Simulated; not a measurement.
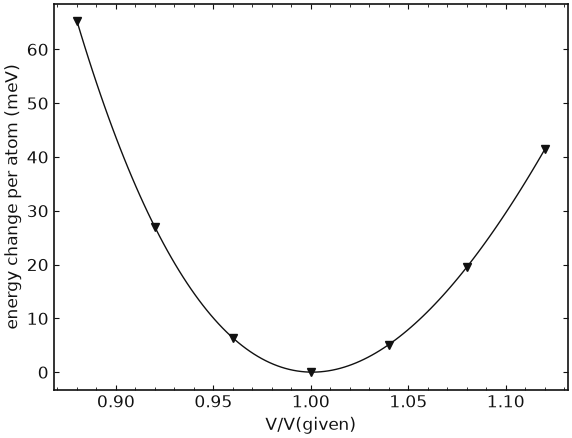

The plot gives the computed energy change per atom against V/V(given) for Te, space group Fd-3m (No. 227).

Starting cell:
```yaml
crystal:
  lattice:
    - [0.00000, 3.63813, 3.63813]
    - [3.63813, 0.00000, 3.63813]
    - [3.63813, 3.63813, 0.00000]
  atoms:
    - { symbol: Te, position: [0.12500, 0.12500, 0.12500] }
    - { symbol: Te, position: [0.87500, 0.87500, 0.87500] }
```

Method: plane-wave DFT, scalar-relativistic PAW made under PBE with cores redone for the functional, no dispersion; the given relaxed cell is scaled uniformly, energy at zero smearing counts from the unscaled cell, pressure at the given Fermi-Dirac smearing is positive in compression. Level: RPBE, no spin polarisation.

- wave cutoff: 420 eV
- smearing width: 0.1 eV
- k mesh: 9×9×9

V(given) is 48.15 Å³/atom.

How stiff is the solid, and where is its volume at rest?

Answer. A third-order Birch–Murnaghan fit gives V0 = 48.19 Å³/atom, B0 = 23.7 GPa and B′ = 4.4.

Timing: 7 timed runs behind this (RPBE equation of state; inputs of 2 atoms) took 2 to 3.1 s of wall time each (median 2.5 s), on 2 threads of Intel Xeon Platinum 8259CL (Skylake/Cascade Lake). The hosts were shared, and the program was a development build.
